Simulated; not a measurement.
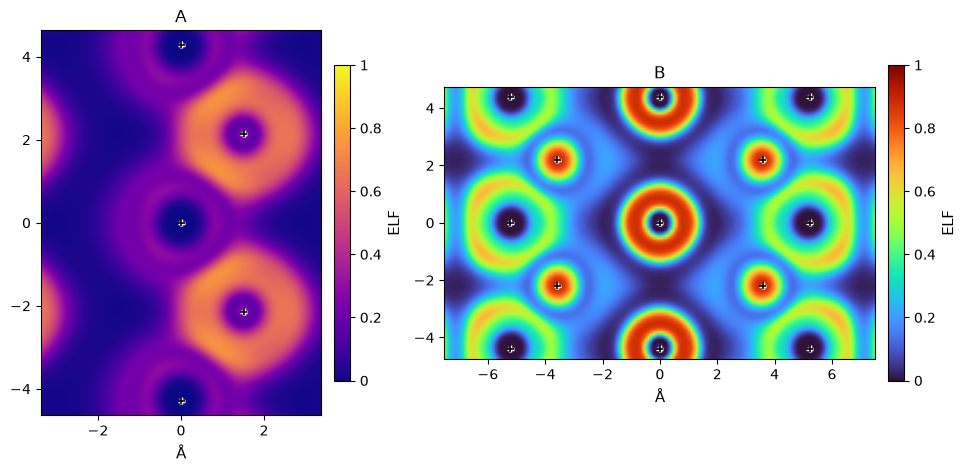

The electron localisation function of 2 systems, each on a plane through atoms (crosses mark nuclei in the plane).

The calculation used DFT PBEsol, scalar-relativistic, plane waves, PAW.

System 1: BaMn$_{2}$Sb$_{2}$, the (110) plane of the calculation cell with its axes reversed. Space group I4/mmm; not relaxed (largest force 0.4 eV/Å); computed pressure about −4 GPa in this cell; spin-polarised.

```xyz
20
Lattice="-4.3970 -4.3970 0.0000 -4.3970 4.3970 0.0000 0.0000 0.0000 -14.3300" Properties=species:S:1:pos:R:3 pbc="T T T"
Ba    0.0000    0.0000    0.0000
Ba   -2.1985    2.1985   -7.1650
Ba   -2.1985   -2.1985   -7.1650
Ba   -4.3970    0.0000    0.0000
Mn   -6.5955    0.0000   -3.5825
Mn   -4.3970   -2.1985  -10.7475
Mn   -4.3970    2.1985  -10.7475
Mn   -2.1985    0.0000   -3.5825
Mn   -6.5955    0.0000  -10.7475
Mn   -4.3970   -2.1985   -3.5825
Mn   -4.3970    2.1985   -3.5825
Mn   -2.1985    0.0000  -10.7475
Sb    0.0000    0.0000   -9.1110
Sb   -2.1985    2.1985   -1.9460
Sb   -2.1985   -2.1985   -1.9460
Sb   -4.3970    0.0000   -9.1110
Sb    0.0000    0.0000   -5.2190
Sb   -2.1985    2.1985  -12.3840
Sb   -2.1985   -2.1985  -12.3840
Sb   -4.3970    0.0000   -5.2190
```

System 2: InAs, the (101) plane of the conventional cell. Space group F-43m; a generated structure, not necessarily the stable one.

```
In As
1.0
     6.05800    0.00000    0.00000
     0.00000    0.00000   -6.05800
     0.00000    6.05800    0.00000
In As
4 4
Direct
  0.50000 0.50000 0.00000
  0.00000 0.50000 0.50000
  0.00000 0.00000 0.00000
  0.50000 0.00000 0.50000
  0.25000 0.75000 0.25000
  0.75000 0.75000 0.75000
  0.75000 0.25000 0.25000
  0.25000 0.25000 0.75000
```

Match each panel to its system.

Panel A is system 2, InAs: the plane holds In and As. In–As (2.62 Å): the ELF peaks at about 0.75 between the atoms. Panel B is system 1, BaMn$_{2}$Sb$_{2}$: the plane holds Ba, Mn and Sb. Mn–Sb (2.74 Å): the ELF reaches about 0.55 near the midpoint.

Of two timed runs behind this (PBEsol single point; inputs of 2 to 20 atoms), the shorter took 1.5 s of wall time and the longer 2.5 min, on 4 to 8 threads of Intel Xeon Platinum 8259CL (Skylake/Cascade Lake) or Intel Xeon Platinum 8375C (Ice Lake). Launch command of the longer: `dft run input.yaml --threads 4 --pin off --max-ram 10240MiB --backend cpu --events-out ev --progress --plain --runs-dir out`. The hosts were shared, so the times are rough. The program was a development build.
